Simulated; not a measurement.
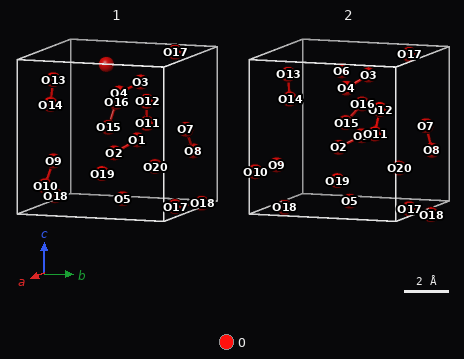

Two geometries of an amorphous cell of composition O, drawn at one scale. One is the start of a relaxation, the other its converged end. A ball-and-stick model of the cell of the calculation, seen slightly off an axis.

Theory: DFT LDA, scalar-relativistic, plane waves, PAW. Settings: plane-wave cutoff 420 eV; k-point mesh 1 × 1 × 1; occupations fermi dirac; smearing width 0.05 eV; collinear spin; atoms relaxed in a fixed cell; force threshold 0.3 eV/Å; at most 15 steps.

**Which of the two is the end point?**

Structure 2 is the relaxed one. The cell holds 10 O2. The run prepares the start of a later molecular dynamics calculation, from a guessed geometry. The atom that moves furthest is O10 (1.27 Å roughly along [0 −2 1]). The cell doesn't change. Near-neighbour distances that change, for instance: O11–O12 1.246 → 1.200 Å. After 11 accepted moves (14 points after the start) the energy has fallen by 92.4 meV per atom. Largest force component: 3.1 eV/Å at the start, 0.013 eV/Å at the end. The line search rejected the trial step at point 10 of the run, counted from 0. 2 steps only repeated the SCF at the same geometry. The forces were under the threshold at step 5 (counted from 0), but the run went on from there.

Limits of the set-up: the program's low-accuracy preset was used; the periodic images lie only 7.2 Å apart, so the values are limited by the cell's size.

Time and hardware: the LDA relaxation behind this (20 atoms in its input) took 48 s of wall time on one thread of Intel Xeon Platinum 8259CL (Skylake/Cascade Lake), with a peak memory of 0.5 GiB. Command: `dft run input.yaml --threads 1 --pin off --max-ram 3072MiB --backend cpu --events-out ev --progress --plain --runs-dir out`. The host was shared, and the program was a development build.
